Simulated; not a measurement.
## Band-structure calculation, with input and output: MgS

- system: MgS (F-43m, 2 atoms in the cell)
- method: DFT, r2SCAN, plane waves, PAW, no spin polarisation

The structure was built on a prototype by a generator. The geometry comes from this level: r2SCAN (a point of a series of strains). It belongs to a series of runs on one base structure; here: hydrostatic strain +2.0%. Figures and captions count atoms from 1; the log counts them from 0 in places.

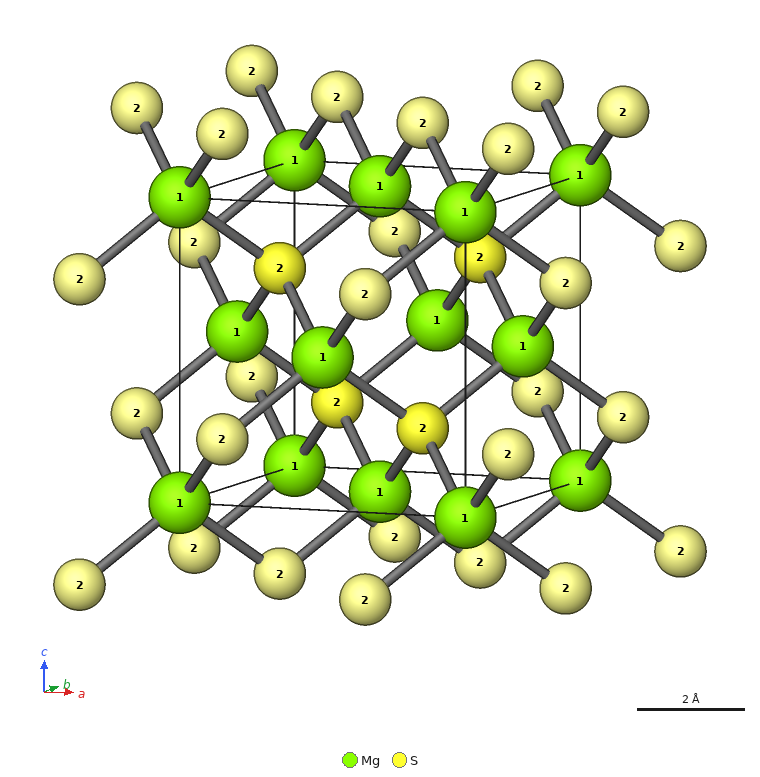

**Figure 1.** The structure as given in the input (ball-and-stick view of the cell 4 times as large as that of the calculation, set on its symmetry axes, seen slightly off an axis; neighbours outside the cell are drawn fainter; atoms are numbered from 1 in the order of the input).

**Results in brief**

| quantity | value |
| --- | --- |
| outcome | converged |
| space group (tolerance 0.01 Å) | F-43m (216) |
| electrons treated | 16 |
| free energy | −2835.4846 eV |
| Fermi energy | 2.365 eV |
| gap on the k-point mesh | 3.83 eV |
| pressure | −3.15 GPa |
| largest force (length of the vector) | under 0.001 eV/Å |
| hardware | 2 threads of AMD EPYC (Zen 3), 1656 GiB of memory available, shared host |
| wall time | 2 s (CPU time 3.7 s) |
| peak memory | 0.56 GiB |

**Input**
```yaml
crystal:
  lattice:
    - [0.0, 2.8874943781, 2.8874943781]
    - [2.8874943781, 0.0, 2.8874943781]
    - [2.8874943781, 2.8874943781, 0.0]
  atoms:
    - { symbol: Mg, position: [0.0, 0.0, 0.0] }
    - { symbol: S, position: [0.25, 0.25, 0.25] }
kpoints:
  mp_grid: { grid: [8, 8, 8] }
  band_path:
    path:
      - [0.0, 0.0, 0.0]
      - [-0.5, -0.5, 0.0]
      - [-0.375, -0.375, 0.25]
      - [-0.375, 0.0, 0.375]
      - [0.0, 0.0, 0.5]
      - [-0.5, -0.25, 0.25]
    npoints: 1
hamiltonian:
  xc: r2scan
scf:
  occupations: { method: fixed }
  n_extra_bands: 4
output:
  forces: true
  stress: true
  eigenvalues: true
  write_density: true
  write_potential: true
  elf: true
  volumetric_format: npy
```

Command:
```bash
dft run input.yaml --threads 2 --pin off --max-ram 29491MiB --backend cpu --events-out ev --progress --plain --runs-dir out
```

**What the program printed**
```
scf.n_extra_bands = 4 over 8 filled bands (N_el = 16.0): the run solves 12 bands
Engine: dft, x86_64-unknown-linux-gnu
Pseudopotentials: kind: paw
Pseudopotential: Mg, paw, valence charge 10, recommended cutoff 500 eV (meta_gga), Mg.paw
Pseudopotential: S, paw, valence charge 6, recommended cutoff 500 eV (meta_gga), S.paw
Functional definition: r2SCAN
  parameter k0 = 0.174
  parameter k1 = 0.065
  parameter a1 = 4.9479
  exchange = r2scan_x(k0 = k0, k1 = k1, a1 = a1)
  correlation = r2scan_c
Crystal: 2 atoms, lattice volume = 48.150 Å³
Basis set: ecut = 500 eV, 1243 PW (Γ), exchange–correlation on 120×120×120 points (64 copies of the dense FFT grid, shifted against one another)
Bands: 12, of which v1, the nominal top of the filled ones, is band 8 counted from 1 (7 counted from 0)
Symmetry: 24 space group operations
Space group: F-43m (ITA 216), of the structure as read, at distance tolerance 3.6e-5 Å
k-points: 29 of 512 (time reversal used)
Non-local potential: Mg, projectors of the file, l = 0: 3, l = 1: 2, l = 2: 1
Non-local potential: S, projectors of the file, l = 0: 2, l = 1: 2, l = 2: 2
PAW form: soft (Blöchl's): semilocal exchange-correlation on the pseudo side does not see the compensation charge
PAW frozen core: Mg, regenerated for the run's functional (the file was generated under x = pbe(κ = 0.804, μ = 0.2195149727645171), c = pbe(β = 0.06672455060314922))
PAW frozen core: S, regenerated for the run's functional (the file was generated under x = pbe(κ = 0.804, μ = 0.2195149727645171), c = pbe(β = 0.06672455060314922))
PAW one-centre angular grid: Mg, 302 points (default); XC on 224 Gauss nodes
PAW one-centre angular grid: S, 302 points (default); XC on 160 Gauss nodes
Initial density: superposition of atomic densities (neutral atoms: chi_scale 0, normalization atom), corrected by the library's trained network
Initial wavefunctions: pseudopotential atomic-orbital guess
Functional: x = r2scan, c = r2scan; τ floored in thin density (d = 2e-4 eV/Å³)
SCF iter   1: F=—  HF=-2835.461883 eV  |F-HF|=—  |Δ(HF+E_count)|=         —  Δρ=6.06e-3  dr2=6.90e-3  dr2_τ=5.55e-3  ethr=1.77e-3  ⟨swp⟩=4.7  Hψ=1939  notcnv=0  defer=53
preconditioner: auto → none  [insulator: Δε(μ)=3.806 eV  Ē_g=11.630 eV  n_scr=14 (ndim 8)  ℏωp=15.1 eV  f_vac=0.028  ε∞_Penn≈2.7]
SCF iter   2: F=—  HF=-2835.484450 eV  |F-HF|=—  |Δ(HF+E_count)|=   2.26e-2  Δρ=2.36e-3  dr2=1.77e-3  dr2_τ=5.07e-5  ethr=4.31e-5  ⟨swp⟩=2.4  Hψ=887  notcnv=0  defer=57
SCF iter   3: F=—  HF=-2835.484627 eV  |F-HF|=—  |Δ(HF+E_count)|=   1.78e-4  Δρ=5.99e-4  dr2=1.33e-4  dr2_τ=1.03e-5  ethr=1.10e-5  ⟨swp⟩=3.0  Hψ=645  notcnv=0  defer=54
SCF iter   4: F=—  HF=-2835.484612 eV  |F-HF|=—  |Δ(HF+E_count)|=   1.57e-5  Δρ=1.03e-4  dr2=3.69e-6  dr2_τ=7.72e-7  ethr=8.31e-7  ⟨swp⟩=2.0  Hψ=473  notcnv=0  defer=53
SCF iter   5: F=—  HF=-2835.484614 eV  |F-HF|=—  |Δ(HF+E_count)|=   2.02e-6  Δρ=2.15e-5  dr2=1.12e-7  dr2_τ=5.33e-9  ethr=2.31e-8  ⟨swp⟩=2.5  Hψ=526  notcnv=0  defer=1
SCF iter   6: F=-2835.484614 eV  HF=-2835.484614 eV  |F-HF|=1.15e-9  |Δ(HF+E_count)|=   6.46e-8  Δρ=2.24e-6  dr2=3.24e-9  dr2_τ=1.28e-10  ethr=6.25e-10  ⟨swp⟩=10.1  Hψ=2353  notcnv=0
SCF 1 converged in 6 iterations: F = -2835.484614 eV  dr2 = 3.24e-9
  greatest PAW one-centre occupation: 1.000 electrons in one spin orbital (limit 2), on the Mg atom at site 0 (counted from 0), in its partial waves of l = 0
```

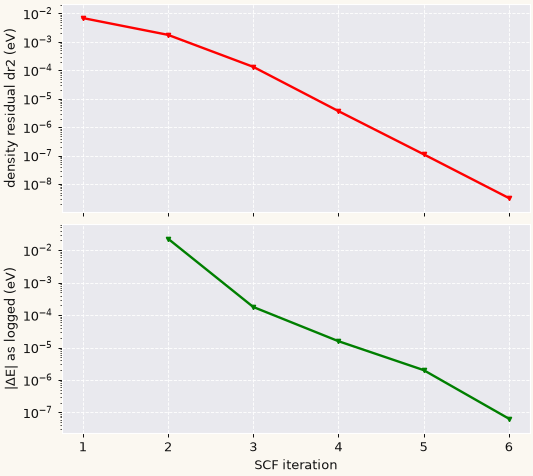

**Figure 2.** Convergence of the self-consistent field: density residual dr2 and size of the energy change against the SCF iteration. The residual falls at every step.

```
NSCF: frozen V_eff on 6 k-points
SCF converged after 6 iterations
Free energy (F): -2835.484614 eV
Harris-Foulkes:  -2835.484614 eV  (|F-HF|=1.15e-9)
Internal energy: -2835.484614 eV  (E = F + TS)
E sigma→0 (E₀):  -2835.484614 eV
Fermi energy:    2.364685 eV
--- Per-component energies (eV) ---
  E_band       = -396.023902
  E_kinetic    = 182.164128
  E_local      = -1911.360201  (includes V_loc(G=0)·N_el)
  E_nonlocal   = 123.620488
  E_hartree    = 692.953809
  E_xc         = -119.348784
  E_vxc        = -134.571029  (∫ρ·V_xc dr)
  E_paw        = -906.018404  (= ΣΔE_a)
  E_vpaw       = -48.911993  (= ΣTr[D̂ρ^β])
  E_aug_tail   = -0.000000  (compensation charges beyond the density's cutoff)
  E_vtau       = 7.127681  (kinetic-family band-sum trace: ∫τ·v_τ [+ j·A + Jᵃ·Aᵃ] dr)
  E_ewald      = -897.359675
  E_core_change = -0.135975  (= ΣΔE_core)
  E_smearing   = -0.000000  (= −TS)
  E_closure    = 0.000000  (closes the sum)
  Σ components = -2835.484614   (vs F -2835.484614, Δ=0.00e0)
--- Forces (eV/Å), atoms counted from 1 ---
  atom   1  Mg     0.00000000    -0.00000000    -0.00000000
  atom   2  S     -0.00000000     0.00000000    -0.00000000
  max |Σ_I F_I| component: 1.11e-16 eV/Å
--- Stress (GPa, compression-positive) ---
       -3.150988       0.000000      -0.000000
        0.000000      -3.150988       0.000000
       -0.000000       0.000000      -3.150988
  P = ⅓ Tr σ = -3.1510 GPa (-31.510 kbar)
--- Band table (eV; the first three rows and the last of 29) ---
  k-point 0: bands = ["-74.3551", "-39.4540", "-39.4540", "-39.4540", "-9.1833", "2.3647", "2.3647", "2.3647", "6.1982", "10.7921", "10.7921", "10.7921"]
  k-point 1: bands = ["-74.3550", "-39.4543", "-39.4540", "-39.4540", "-9.1030", "1.7409", "2.3146", "2.3146", "6.8257", "10.5962", "10.9654", "10.9654"]
  k-point 2: bands = ["-74.3550", "-39.4550", "-39.4542", "-39.4542", "-8.8969", "0.6332", "2.2005", "2.2005", "7.7126", "10.5725", "10.9958", "10.9958"]
  k-point 28: bands = ["-74.3550", "-39.4556", "-39.4551", "-39.4548", "-8.3620", "0.2111", "0.6483", "1.1367", "8.2992", "10.6919", "11.0359", "11.3463"]
```

**File bands.tsv**
```
# k_distance	band_0	band_1	band_2	band_3	band_4	band_5	band_6	band_7	band_8	band_9	band_10	band_11
# fermi_ev = 2.364685
# lock_threshold_ev = 1e-6
# [0, 0, 0] at k_distance = 0.000000
# [-0.5, -0.5, 0] at k_distance = 1.088000
# [-0.375, -0.375, 0.25] at k_distance = 1.472666
# [-0.375, 0, 0.375] at k_distance = 2.138926
# [0, 0, 0.5] at k_distance = 2.805187
# [-0.5, -0.25, 0.25] at k_distance = 3.574519
# levels_relative_to = fermi_ev
# free_energy_ev = -2835.484614
# largest_residual_norms_ev = 4.705e-4 5.671e-4 5.017e-4 5.562e-4 3.358e-3 1.176e-3 6.865e-4 7.346e-4 1.311e-3 1.407e-3 1.577e-3 1.782e-3
0.000000	-76.719738	-41.818683	-41.818683	-41.818683	-11.547966	0.000000	0.000000	0.000000	3.833547	8.427459	8.427459	8.427459
1.088000	-76.719662	-41.820670	-41.819443	-41.819443	-10.733580	-2.648645	-0.976816	-0.976816	4.352414	6.171893	11.551118	12.787289
1.472666	-76.719651	-41.820399	-41.819772	-41.819302	-10.746185	-2.331841	-1.749778	-0.767586	5.293525	7.417036	9.976570	10.594430
2.138926	-76.719651	-41.820399	-41.819772	-41.819302	-10.746185	-2.331841	-1.749778	-0.767586	5.293525	7.417036	9.976570	10.594430
2.805187	-76.719675	-41.820664	-41.819008	-41.819008	-10.932684	-2.945279	-0.310989	-0.310989	5.578603	8.107271	8.107271	8.958527
3.574519	-76.719650	-41.820301	-41.819808	-41.819441	-10.726690	-2.153569	-1.716426	-1.227973	5.934481	8.327169	8.671224	8.981597
```

**File rho_z.tsv**
```
# z_ang	rho[e/angstrom^3]
# format = dft-planar-average/11
# lattice	0.000000000	2.887494378	2.887494378
# lattice	2.887494378	0.000000000	2.887494378
# lattice	2.887494378	2.887494378	0.000000000
# sites	2
# site	12	0.000000000	0.000000000	0.000000000
# site	16	1.443747189	1.443747189	1.443747189
0.000000	1.044717e0
0.136118	1.000192e0
0.272236	8.338288e-1
0.408353	6.305053e-1
0.544471	4.666673e-1
0.680589	3.706118e-1
0.816707	3.266236e-1
0.952825	3.069415e-1
1.088942	2.952894e-1
1.225060	2.864801e-1
1.361178	2.770432e-1
1.497296	2.626565e-1
1.633413	2.406793e-1
1.769531	2.117617e-1
1.905649	1.793458e-1
2.041767	1.476475e-1
2.177885	1.197581e-1
2.314002	9.702865e-2
2.450120	7.941158e-2
2.586238	6.630922e-2
2.722356	5.715106e-2
2.858474	5.171181e-2
2.994591	5.048783e-2
3.130709	5.508282e-2
3.266827	7.241116e-2
3.402945	1.233140e-1
3.539063	2.406270e-1
3.675180	4.429222e-1
3.811298	7.004157e-1
3.947416	9.312910e-1
```

**File v_z.tsv**
```
# z_ang	v_es[eV]	v_tot[eV]
# format = dft-planar-average/11
# xc	r2scan
# density_cutoff_ev	2000
# datasets	Mg=:simpson_from_first_knot:soft:shift=0	S=:simpson_from_first_knot:soft:shift=0
# lattice	0.000000000	2.887494378	2.887494378
# lattice	2.887494378	0.000000000	2.887494378
# lattice	2.887494378	2.887494378	0.000000000
# sites	2
# site	12	0.000000000	0.000000000	0.000000000
# site	16	1.443747189	1.443747189	1.443747189
0.000000	-2.682152e0	-1.245625e1
0.136118	-3.224078e0	-1.345750e1
0.272236	-3.482421e0	-1.408527e1
0.408353	-3.394413e0	-1.422343e1
0.544471	-2.957490e0	-1.383694e1
0.680589	-2.301724e0	-1.316226e1
0.816707	-1.613220e0	-1.241651e1
0.952825	-9.951026e-1	-1.174455e1
1.088942	-4.212297e-1	-1.104722e1
1.225060	1.951150e-1	-1.015884e1
1.361178	9.332824e-1	-9.065270e0
1.497296	1.863651e0	-7.737341e0
1.633413	3.023780e0	-6.158731e0
1.769531	4.326376e0	-4.379830e0
1.905649	5.551969e0	-2.662966e0
2.041767	6.484329e0	-1.235993e0
2.177885	7.040801e0	-1.942974e-1
2.314002	7.287793e0	4.400540e-1
2.450120	7.313569e0	8.387514e-1
2.586238	7.160826e0	9.571937e-1
2.722356	6.857855e0	9.006959e-1
2.858474	6.428355e0	8.349527e-1
2.994591	5.896034e0	3.896416e-1
3.130709	5.241913e0	-4.215451e-1
3.266827	4.394720e0	-1.511241e0
3.402945	3.295116e0	-3.172078e0
3.539063	1.969708e0	-5.242944e0
3.675180	5.484527e-1	-7.430812e0
3.811298	-7.868617e-1	-9.466239e0
3.947416	-1.878599e0	-1.112314e1
```

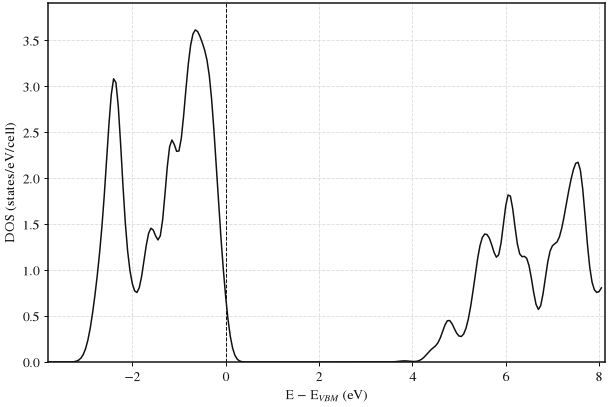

**Figure 3.** Density of states (the curve is built from the levels of the k mesh with Gaussians 0.3 eV wide, which also blur the band edges), with energies from the valence-band top. There is a gap of 3.83 eV on the k-point mesh. Small ripples come from the finite k-point mesh.

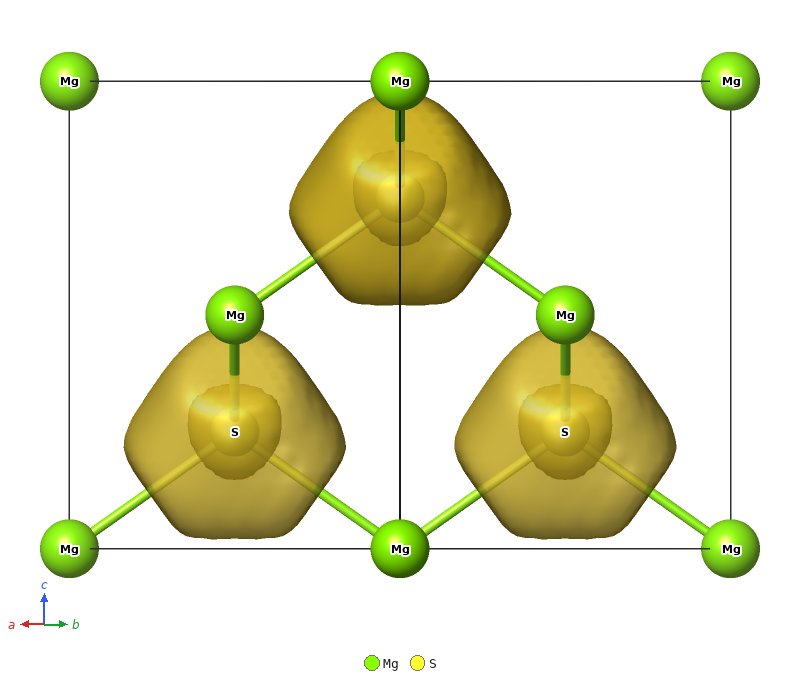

**Figure 4.** Isosurface of the ELF at 0.75 (yellow), seen along [110]. Core shells and regions of very low density are left out. Sticks mark near contacts. The outline is the cell set on symmetry axes. Profiles from the grid: Mg–S (2.50 Å): the ELF is about 0.85 at the midpoint. In a PAW calculation such maps are meaningful between the atoms, not at the nuclei.

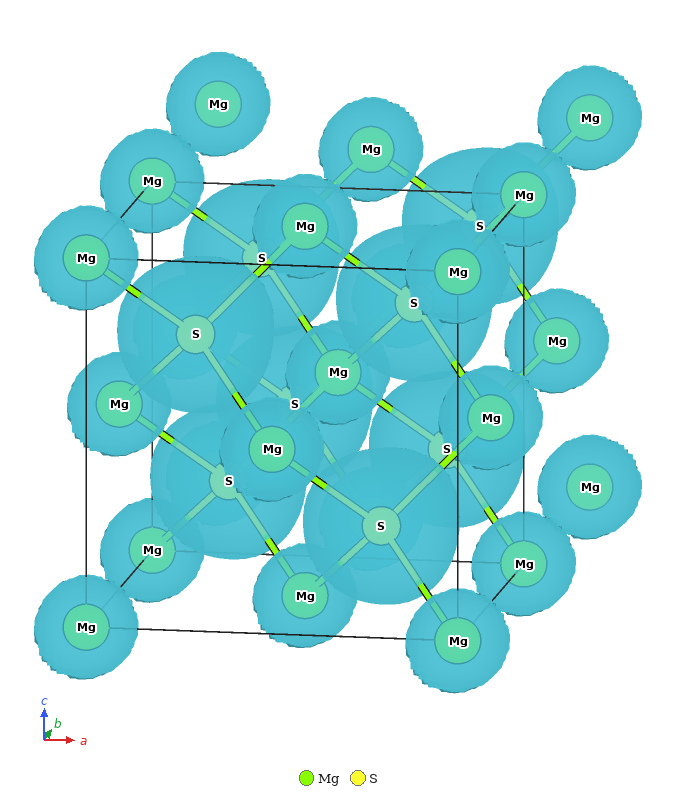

**Figure 5.** Isosurface of the valence electron density at 0.3 e/Å³ (cyan), seen slightly off an axis. Sticks mark near contacts. The outline is the cell set on symmetry axes. At this value the density breaks into separate islands; it holds about 80 % of the electrons treated as valence (semicore included). It is pinched off along the Mg–S (2.50 Å) contacts. On the grid the lowest density along these lines, outside the cores, is 0.23 e/Å³ (Mg–S, 2.50 Å).

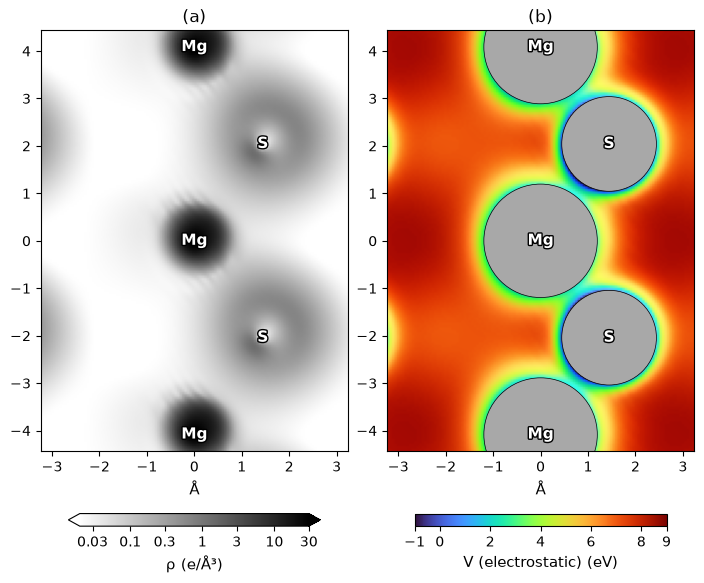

**Figure 6.** (a) valence electron density; (b) electrostatic potential (local pseudopotential plus Hartree) felt by an electron on the (011) plane of the conventional cell. Grey discs, where drawn, cover atomic cores. Atoms in the plane: Mg and S. Mg–S (2.50 Å): ρ is about 0.35 e/Å³ halfway. Away from the nuclei the density in this plane falls to 0.01 e/Å³ at its lowest. Outside the cores the potential energy rises away from the atoms and is highest about 2.5 Å from the nearest atoms; outside the discs it spans about 9 eV, and its zero is arbitrary.
